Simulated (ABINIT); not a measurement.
# Optical-spectrum calculation of HfN (part 1 of 2)

- system: HfN (2 atoms in the cell)
- method: Kohn-Sham DFT of a periodic cell, PBEsol, PseudoDojo NC SR PBEsol v0.4.1 standard, no spin polarisation (ABINIT 10.8.3)

The structure was built on a prototype by a generator; it need not be a known phase.

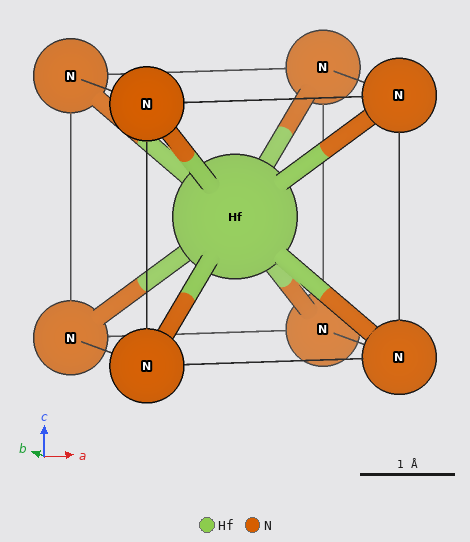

Fig. 1: The structure as given in the input (ball-and-stick view of the cell of the calculation, seen slightly off an axis). An atom can appear more than once, as a periodic image.

Results in brief:

```json
{"quantity": "outcome", "value": "converged"}
{"quantity": "space group (tolerance 0.01 Å)", "value": "Pm-3m (221)"}
{"quantity": "electrons treated", "value": "17"}
{"quantity": "free energy", "value": "−1817.2880 eV"}
{"quantity": "Fermi energy", "value": "12.928 eV"}
{"quantity": "pressure", "value": "−9.65 GPa"}
{"quantity": "largest force (length of the vector)", "value": "under 0.001 eV/Å"}
{"quantity": "hardware", "value": "1 thread of Arm Neoverse N1, 24 GiB of memory available, shared host"}
{"quantity": "wall time", "value": "2.2 min"}
{"quantity": "peak memory", "value": "0.71 GiB"}
```

Points of doubt noted for this run: cutoff too low for stress; no intraband term. Spin–orbit coupling is left out, which matters for Hf. The cell holds an odd number of electrons but the run has no spin polarisation. The cell is under a tension of 9.6 GPa at this level, so it is not at its volume of zero pressure.

The input:
```
# Datasets
ndtset 3

# Pseudopotentials
pp_dirpath "./"
pseudos "Hf.upf, N.upf"

# Structure
acell 2.82503 2.82503 2.82503 Angstrom
rprim
     1.0000000000     0.0000000000     0.0000000000
     0.0000000000     1.0000000000     0.0000000000
     0.0000000000     0.0000000000     1.0000000000
ntypat 2
znucl 72 7
natom 2
typat 1 2
xred
            1/2            1/2            1/2
            0.0            0.0            0.0

# Plane-wave basis
ecut 36.0

# k points
ngkpt 10 10 10
nshiftk 1
shiftk 0.5 0.5 0.5
istwfk *1

# Exchange and correlation
ixc -116133

# Bands and occupations
occopt 3
tsmear 0.05 eV

# SCF cycle
nstep 80

# Output
iomode 3
prteig 0
prtebands 0

# Dataset 1: ground state
nband1 13
tolvrs1 1.0e-12
prtden1 1
prtwf1 0
kptopt1 1

# Dataset 2: empty bands at fixed density
iscf2 -3
getden2 1
nband2 24
nbdbuf2 4
tolwfr2 1.0e-12
nstep2 120
prtden2 0
kptopt2 1

# Dataset 3: wave functions and velocity matrix elements in the full zone
optdriver3 8
wfk_task3 "wfk_optics_fullbz"
getwfk3 2
nband3 20
kptopt3 1
prtevk3 1
inclvkb3 2
```

File optic.abi:
```
&FILES
 ddkfile_1 = 'runo_DS3_1_EVK.nc',
 ddkfile_2 = 'runo_DS3_2_EVK.nc',
 ddkfile_3 = 'runo_DS3_3_EVK.nc',
 wfkfile = 'runo_DS3_WFK.nc'
/
&PARAMETERS
 broadening = 0.003675,
 domega = 0.002,
 maxomega = 0.8,
 scissor = 0.000000,
 tolerance = 0.002
/
&COMPUTATIONS
 num_lin_comp = 1,
 lin_comp = 11,
 num_nonlin_comp = 0
/
```

Launch command:
```bash
abinit run.abi > log 2>&1
optic optic.abi > optic.log 2>&1
```

Output:
```
.Version 10.8.3 of ABINIT
 DATASET    1 : space group Pm -3 m (#221); Bravais cP (primitive cubic)
================================================================================
 Values of the parameters that define the memory need for DATASET  1.
     intxc =       0    ionmov =       0      iscf =       7    lmnmax =       8
     lnmax =       8     mgfft =      30  mpssoang =       4    mqgrid =    3001
     natom =       2  nloc_mem =       1    nspden =       1   nspinor =       1
    nsppol =       1      nsym =      48    n1xccc =    2501    ntypat =       2
    occopt =       3   xclevel =       2
       mpw =        1585          nfft =       27000          nkpt =          35
================================================================================
================================================================================

 DATASET    2 : space group Pm -3 m (#221); Bravais cP (primitive cubic)
================================================================================
 Values of the parameters that define the memory need for DATASET  2.
     intxc =       0    ionmov =       0      iscf =      -3    lmnmax =       8
     lnmax =       8     mgfft =      30  mpssoang =       4    mqgrid =    3001
     natom =       2  nloc_mem =       1    nspden =       1   nspinor =       1
    nsppol =       1      nsym =      48    n1xccc =    2501    ntypat =       2
    occopt =       3   xclevel =       2
       mpw =        1585          nfft =       27000          nkpt =          35
================================================================================
================================================================================

 DATASET    3 : space group Pm -3 m (#221); Bravais cP (primitive cubic)
================================================================================
 Values of the parameters that define the memory need for DATASET  3.
     intxc =       0    ionmov =       0      iscf =       7    lmnmax =       8
     lnmax =       8     mgfft =      30  mpssoang =       4    mqgrid =    3001
     natom =       2  nloc_mem =       1    nspden =       1   nspinor =       1
    nsppol =       1      nsym =      48    n1xccc =    2501    ntypat =       2
    occopt =       3   xclevel =       2
       mpw =        1585          nfft =       27000          nkpt =          35
================================================================================
================================================================================

--------------------------------------------------------------------------------
------------- Echo of variables that govern the present computation ------------
--------------------------------------------------------------------------------
 -outvars: echo values of preprocessed input variables --------
            acell      5.3385329975E+00  5.3385329975E+00  5.3385329975E+00 Bohr
              amu      1.78490000E+02  1.40067400E+01
             ecut      3.60000000E+01 Hartree
           getden1          0
           getden2          1
           getden3          0
           getwfk1          0
           getwfk2          0
           getwfk3          2
             iscf1          7
             iscf2         -3
             iscf3          7
              ixc     -116133
           jdtset        1    2    3
         kptrlatt       10    0    0      0   10    0      0    0   10
          kptrlen      5.33853300E+01
            natom           2
            nband1         13
            nband2         24
            nband3         20
           nbdbuf1          0
           nbdbuf2          4
           nbdbuf3          0
           ndtset           3
            ngfft          30      30      30
             nkpt          35
            nstep1         80
            nstep2        120
            nstep3         80
             nsym          48
           ntypat           2
           occopt           3
        optdriver1          0
        optdriver2          0
        optdriver3          8
           prtden1          1
           prtden2          0
           prtden3          1
        prtebands           0
           prteig           0
           prtevk1          0
           prtevk2          0
           prtevk3          1
            prtwf1          0
            prtwf2          1
            prtwf3          1
           shiftk      5.00000000E-01  5.00000000E-01  5.00000000E-01
          spgroup         221
           tolvrs1     1.00000000E-12
           tolvrs2     0.00000000E+00
           tolvrs3     0.00000000E+00
           tolwfr1     0.00000000E+00
           tolwfr2     1.00000000E-12
           tolwfr3     0.00000000E+00
           tsmear      1.83746611E-03 Hartree
            typat      1  2
         wfk_task1          0
         wfk_task2          0
         wfk_task3          7
           xangst      1.4125150000E+00  1.4125150000E+00  1.4125150000E+00
                       0.0000000000E+00  0.0000000000E+00  0.0000000000E+00
            xcart      2.6692664987E+00  2.6692664987E+00  2.6692664987E+00
                       0.0000000000E+00  0.0000000000E+00  0.0000000000E+00
             xred      5.0000000000E-01  5.0000000000E-01  5.0000000000E-01
                       0.0000000000E+00  0.0000000000E+00  0.0000000000E+00
            znucl       72.00000    7.00000

================================================================================

 chkinp: Checking input parameters for consistency, jdtset=   1.

 chkinp: Checking input parameters for consistency, jdtset=   2.

 chkinp: Checking input parameters for consistency, jdtset=   3.

================================================================================
== DATASET  1 ==================================================================

--- !DatasetInfo
iteration_state: {dtset: 1, }
dimensions: {natom: 2, nkpt: 35, mband: 13, nsppol: 1, nspinor: 1, nspden: 1, mpw: 1585, }
cutoff_energies: {ecut:  36.0, pawecutdg:  -1.0, }
electrons: {nelect:   1.70000000E+01, charge:   0.00000000E+00, occopt:   3.00000000E+00, tsmear:   1.83746611E-03, }
meta: {optdriver: 0, ionmov: 0, optcell: 0, iscf: 7, paral_kgb: 0, }
...

 Real(R)+Recip(G) space primitive vectors, cartesian coordinates (Bohr,Bohr^-1):
 R(1)=  5.3385330  0.0000000  0.0000000  G(1)=  0.1873174  0.0000000  0.0000000
 R(2)=  0.0000000  5.3385330  0.0000000  G(2)=  0.0000000  0.1873174  0.0000000
 R(3)=  0.0000000  0.0000000  5.3385330  G(3)=  0.0000000  0.0000000  0.1873174
 Unit cell volume ucvol=  1.5214784E+02 bohr^3
 Angles (23,13,12)=  9.00000000E+01  9.00000000E+01  9.00000000E+01 degrees

 getcut: wavevector=  0.0000  0.0000  0.0000  ngfft=  30  30  30
         ecut(hartree)=     36.000   => boxcut(ratio)=   2.08057

--- Pseudopotential description ------------------------------------------------
- pspini: atom type   1  psp file is ./Hf.upf
  72.00000  12.00000  180301                  znucl, zion, pspdat
12 -116133 3 -1 1656                          pspcod,pspxc,lmax,lloc,mmax
     nproj     2     2     2     2

- pspini: atom type   2  psp file is ./N.upf
   7.00000   5.00000  180301                  znucl, zion, pspdat
12 -116133 1 -1 1058                          pspcod,pspxc,lmax,lloc,mmax
     nproj     2     2     0     0

   4.63350171E+02                                ecore*ucvol(ha*bohr**3)
--------------------------------------------------------------------------------

================================================================================

--- !BeginCycle
iteration_state: {dtset: 1, }
solver: {iscf: 7, nstep: 80, nline: 4, wfoptalg: 0, }
tolerances: {tolvrs: 1.00E-12, }
...

     iter   Etot(hartree)      deltaE(h)  residm     vres2
 ETOT  1  -66.637385552002    -6.664E+01 1.710E-01 4.415E+02
 ETOT  2  -66.426159148928     2.112E-01 5.980E-02 1.093E+03
 ETOT  3  -66.778527331468    -3.524E-01 1.659E-02 1.822E+01
 ETOT  4  -66.784089558701    -5.562E-03 2.049E-03 5.817E-02
 ETOT  5  -66.784082508088     7.051E-06 7.426E-04 9.045E-02
 ETOT  6  -66.784100424111    -1.792E-05 2.965E-04 6.735E-04
 ETOT  7  -66.784100544495    -1.204E-07 2.169E-04 9.129E-06
 ETOT  8  -66.784100546077    -1.581E-09 8.742E-05 8.406E-08
 ETOT  9  -66.784100546093    -1.646E-11 6.093E-05 4.357E-11
 ETOT 10  -66.784100546093     7.105E-14 2.436E-05 1.125E-12
 ETOT 11  -66.784100546094    -9.948E-13 1.694E-05 9.563E-15

 At SCF step   11       vres2   =  9.56E-15 < tolvrs=  1.00E-12 =>converged.

 Cartesian components of stress tensor (hartree/bohr^3)
  sigma(1 1)=  3.27956360E-04  sigma(3 2)=  0.00000000E+00
  sigma(2 2)=  3.27956360E-04  sigma(3 1)=  0.00000000E+00
  sigma(3 3)=  3.27956360E-04  sigma(2 1)=  0.00000000E+00
```
